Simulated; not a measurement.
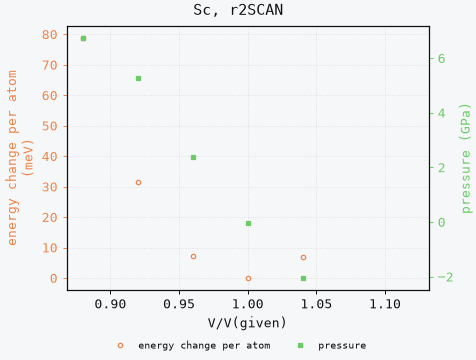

The picture above shows the energy change per atom and pressure against V/V(given) for Sc, space group Fm-3m (No. 225).

The given structure:
```
CELL_PARAMETERS angstrom
0.00000 2.33714 2.33714
2.33714 0.00000 2.33714
2.33714 2.33714 0.00000
ATOMIC_POSITIONS crystal
Sc 0.00000 0.00000 0.00000
```

Computed with an electronic-structure code: plane-wave DFT, scalar-relativistic PAW made under PBE with cores redone for the functional, no dispersion; the given relaxed cell is scaled uniformly, energy at zero smearing counts from the unscaled cell, pressure at the given Fermi-Dirac smearing is positive in compression. Level: r2SCAN, spin-polarised.

```json
{"setting": "wave cutoff", "value": "500 eV"}
{"setting": "smearing width", "value": "0.05 eV"}
{"setting": "k mesh", "value": "19×19×19"}
```

V(given) is 25.53 Å³/atom.

The points at V/V(given) 1.08 and 1.12 are left out of the plot. What values does the calculation give there?

| V/V(given) | energy change per atom (meV) | pressure (GPa) |
| --- | --- | --- |
| 1.08 | 25.55 | −3.74 |
| 1.12 | 54.16 | −5.16 |

Run times: 7 timed runs behind this (r2SCAN equation of state) took 9.7 to 16 s of wall time each (median 10 s), on 2 threads of Arm Neoverse V1. Launch command: `dft run input.yaml --threads 2 --pin off --max-ram 6144MiB --backend cpu --events-out ev --progress --plain --runs-dir out`. The hosts were shared, so the times are rough. The program was a development build.
